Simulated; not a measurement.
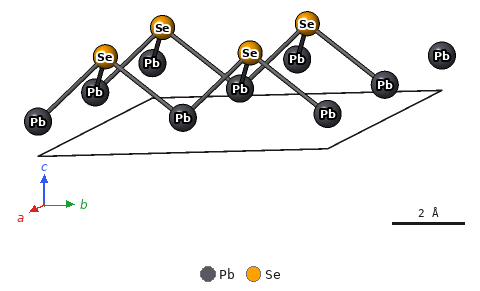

Normal modes of a free-standing layer of PbSe (a generated structure), space group P3m1 (No. 156), at the zone centre. The picture is a ball-and-stick view of the 2 × 2 repeat of the cell, outlined in the plane, without the vacuum, seen slightly off an axis.

All numbers below come from DFT PBE, scalar-relativistic, plane waves, PAW. Settings: plane-wave cutoff 420 eV; k-point mesh 12 × 12 × 1; occupations fixed; no spin polarisation.

Frequencies are those without the non-analytic (LO–TO) term.

List the optical modes.

The calculation's cell holds 2 atoms, so there are 3 optical modes, in 2 levels. The optical modes span E + A₁. No level is unstable.

| level | symmetry | frequency (cm⁻¹) | activity |
| --- | --- | --- | --- |
| 1 | E | 133 | infrared- and Raman-active |
| 2 | A₁ | 186 | infrared- and Raman-active |

The displacement patterns (one member of each degenerate set):

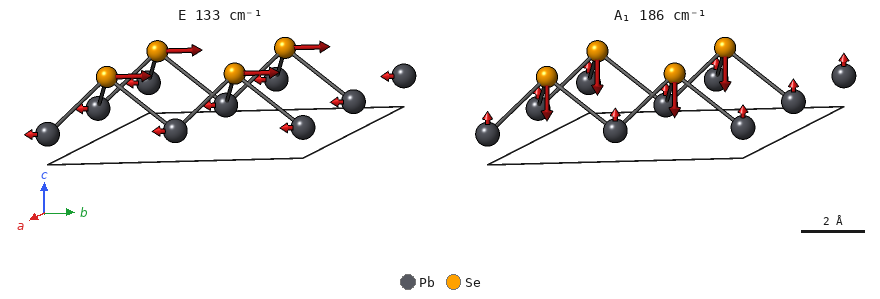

Run time: the PBE phonon run behind this took 1.9 min of wall time on one thread of Intel Xeon Platinum 8488C (Sapphire Rapids), with a peak memory of 1.5 GiB. The host was shared, so the time is rough. The program was a development build.
